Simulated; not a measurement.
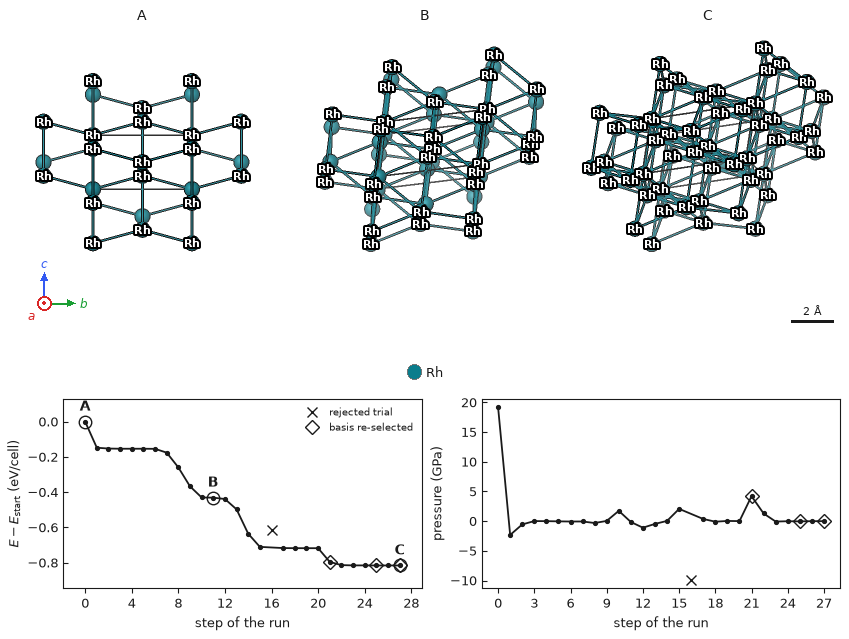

Frames of a relaxation of crystalline Rh (a generated structure, set up in I4_1/amd), marked on the history of the run. Style: ball-and-stick. Shown: the conventional cell (2 times the calculation's cell), along the a axis. Lengths and directions refer to the drawn axes.

Phase: beta-Sn type.

These are results of DFT, PBE, plane waves (420 eV) with PAW, scalar-relativistic, not measurements. Set-up: plane-wave cutoff 420 eV; k-point mesh 14 × 14 × 9; occupations fermi dirac; smearing width 0.1 eV; no spin polarisation; cell and atoms relaxed; force threshold 0.01 eV/Å; at most 60 steps.

> Describe the path.

The largest moves relative to the cell, 0.083 Å, are those of Rh atoms. Cell: a = b 4.729 → 5.073 Å (+7.3 %), c 2.582 → 2.687 Å (+4.0 %), α 90.0° → 74.6°, β 90.0° → 74.6°, γ 90.0° → 106.7°. Volume +2.7 %. Some distances before and after: Rh–Rh 3.585 → 2.712 Å, Rh–Rh 3.057 → 2.672 Å, Rh–Rh 2.451 → 2.672 Å, Rh–Rh 2.451 → 2.585 Å. New near contacts form: Rh–Rh (3.58 → 2.71 Å). Among the angles between lasting bonds that change: Rh–Rh–Rh 94.0° → 63.3°, Rh–Rh–Rh 74.7° → 90.0°, Rh–Rh–Rh 105.3° → 90.0°. The space group (tolerance 0.01 Å) goes from I4_1/amd (No. 141) to Cmcm (No. 63). After 23 accepted moves (27 points after the start) the energy has fallen by 0.816 eV per cell of the calculation. Largest force component: 0.00043 eV/Å at the start, under 0.0001 eV/Å at the end. The pressure goes from 19.18 to 0.00 GPa. The line search rejected the trial step at point 16 of the run, counted from 0. At 3 points the geometry stayed and the basis and grid were re-selected for the new cell (energy shift of 77.6 meV per cell of the calculation at most each time). Cost: 9.1 min on 1 thread of Intel(R) Xeon(R) Platinum 8259CL CPU @ 2.50GHz (Skylake/Cascade Lake) (shared host), peak memory 0.7 GiB. Energy changes below include the shifts from bases selected anew. From step 0 to 11: Rh atoms move most (0.11 Å), volume +4.8 %, energy −0.431 eV per cell of the calculation. From step 11 to 27: Rh atoms move most (0.05 Å), volume −2.0 %, energy −0.385 eV per cell of the calculation.

| step | E − E(0), meV/atom | largest force component, eV/Å | pressure, GPa | volume, Å³/atom | note |
| --- | --- | --- | --- | --- | --- |
| 0 | 0.00 | 0.0004 | 19.18 | 14.439 |  |
| 1 | -73.83 | 0.0001 | -2.32 | 15.797 |  |
| 2 | -76.16 | 0.0001 | -0.55 | 15.661 |  |
| 3 | -76.70 | 0.0004 | 0.02 | 15.626 |  |
| 4 | -76.70 | 0.0005 | 0.00 | 15.627 |  |
| 5 | -76.71 | 0.0008 | -0.03 | 15.630 |  |
| 6 | -77.01 | 0.0075 | -0.06 | 15.631 |  |
| 7 | -87.77 | 0.0390 | -0.05 | 15.597 |  |
| 8 | -129.67 | 0.1149 | -0.31 | 15.491 |  |
| 9 | -183.35 | 0.1380 | 0.04 | 15.295 |  |
| 10 | -214.94 | 0.0713 | 1.74 | 15.046 |  |
| 11 | -215.49 | 0.0213 | -0.14 | 15.134 |  |
| 12 | -219.32 | 0.0073 | -1.10 | 15.215 |  |
| 13 | -248.66 | 0.0068 | -0.46 | 15.052 |  |
| 14 | -317.79 | 0.0089 | 0.05 | 14.791 |  |
| 15 | -355.06 | 0.1086 | 2.07 | 14.462 |  |
| 16 | -307.38 | 0.1192 | -9.88 | 15.054 | rejected |
| 17 | -358.44 | 0.0044 | 0.37 | 14.583 |  |
| 18 | -358.75 | 0.0036 | -0.09 | 14.598 |  |
| 19 | -358.79 | 0.0020 | 0.04 | 14.593 |  |
| 20 | -358.79 | 0.0007 | 0.01 | 14.594 |  |
| 21 | -397.60 | 0.0079 | 4.21 | 14.594 | same geometry, new basis |
| 22 | -406.76 | 0.0114 | 1.29 | 14.759 |  |
| 23 | -407.61 | 0.0015 | -0.07 | 14.840 |  |
| 24 | -407.62 | 0.0001 | -0.01 | 14.835 |  |
| 25 | -407.80 | 0.0003 | -0.04 | 14.835 | same geometry, new basis |
| 26 | -407.80 | 0.0001 | 0.00 | 14.833 |  |
| 27 | -407.80 | 0.0001 | 0.00 | 14.833 | same geometry, new basis |
